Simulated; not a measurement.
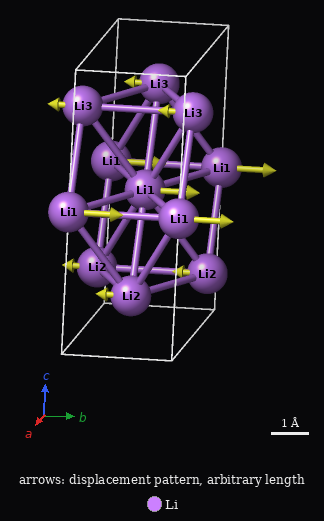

One vibrational mode of a crystal of Li (a generated structure) at the zone centre. The yellow arrows give the relative displacements of the atoms. A ball-and-stick model of the conventional cell (2 times the calculation's cell), seen slightly off an axis. Lengths and directions refer to the drawn axes.

Theory: DFT PBE, scalar-relativistic, plane waves, PAW. (plane-wave cutoff 420 eV; k-point mesh 18 × 18 × 6; occupations fermi dirac; smearing width 0.15 eV; no spin polarisation)

The frequencies depend somewhat on the k-mesh and the smearing.

> Give the symmetry, activity and frequency of this mode.

This is the A_u mode at 13.1 meV, the lowest optical level, infrared-active by symmetry. The Li (2c) sublattice moves against the Li (4i) sublattice, along b. In this calculation the crystal has no gap, so free carriers would screen its infrared response.

Run time: the PBE phonon run behind this needed 3.4 min on one thread of AMD EPYC (Zen 3), with a peak memory of 1.1 GiB. The host was shared, so the time is rough. The program was a development build.
